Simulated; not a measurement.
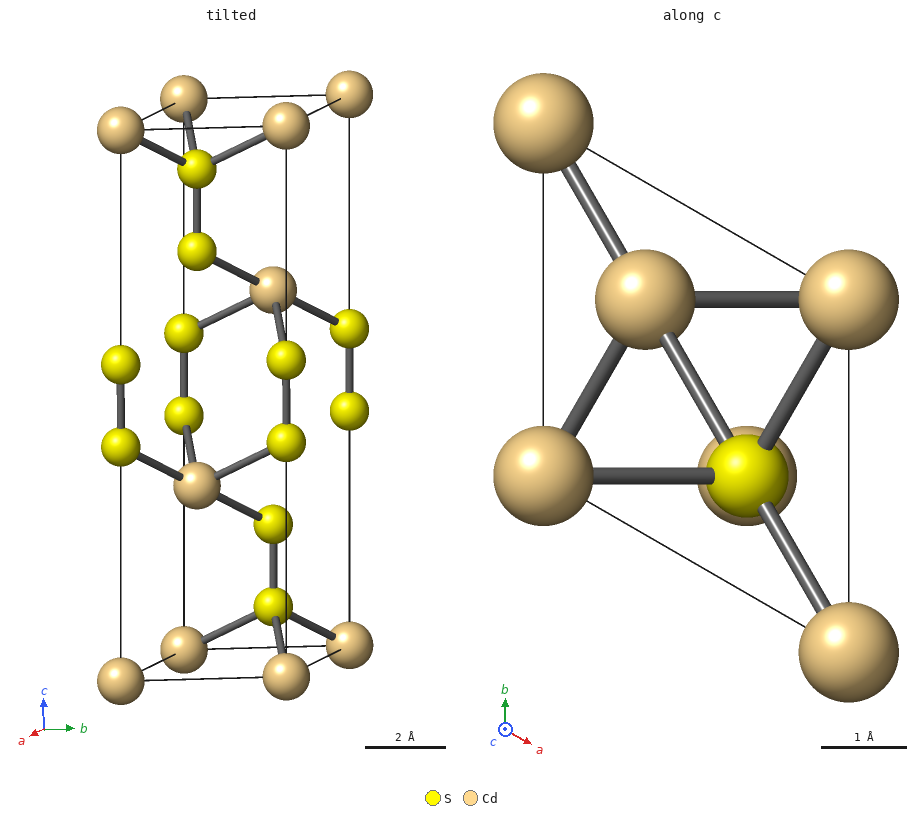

Crystal structure, ball-and-stick style, seen slightly off an axis and along the c axis. The drawn cell (a repeat of the simulation cell) is drawn as a box. Cell: a = 4.18 Å, b = 4.18 Å, c = 14.07 Å, α = 90.04°, β = 89.96°, γ = 120.02°.

The model was built from a structure type filled with these elements by a generator (whether the compound takes this form wasn't checked). Earlier steps of the study may have refined or changed the cell and positions. It went into a calculation with the program.

**Characterise what is shown.**

The formula is CdS₂. Within 0.01 Å the space group is R-3m (No. 166), rhombohedral (trigonal R). Atoms per cell: 9 (3 Cd, 6 S). S is coordinated by three Cd and one S in a distorted tetrahedral arrangement (about 2.7 Å to Cd, 2.1 Å to S). About every Cd there are six S in a distorted octahedral arrangement at about 2.7 Å. The bonds build a three-dimensional framework.

Results below were computed with DFT PBE, scalar-relativistic, plane waves, PAW; the settings were a basis cut at 420 eV, k-points about 0.13 Å⁻¹ apart, Gaussian smearing of 0.1 eV, no spin polarisation.

**Does it come out as a metal, or with a gap?**

No gap: in this calculation bands cross the Fermi level.

**List the Bader charges.**

Cd +0.90 e; S -0.45 e.

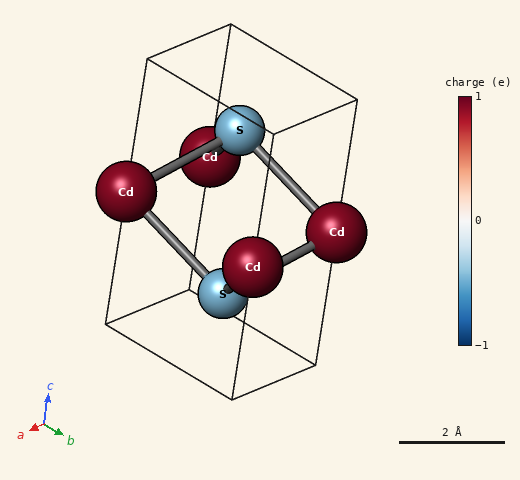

The atoms coloured by those charges. The run's cell of 3 atoms is drawn, so axes and origin can differ from the first picture.

**Does the calculation find this structure at rest?**

Yes. All forces vanish to within 0.01 eV/Å. The pressure is 0.0 GPa, close to zero.

The PBE single point behind this (3 atoms in its input) took 98 s (wall time) on one thread of Intel Xeon Platinum 8375C (Ice Lake), with a peak memory of 1.2 GiB. Launch command: `dft run input.yaml --threads 1 --pin off --max-ram 2560MiB --backend cpu --events-out ev --progress --plain --runs-dir out`. The host was shared, and the program was a development build.
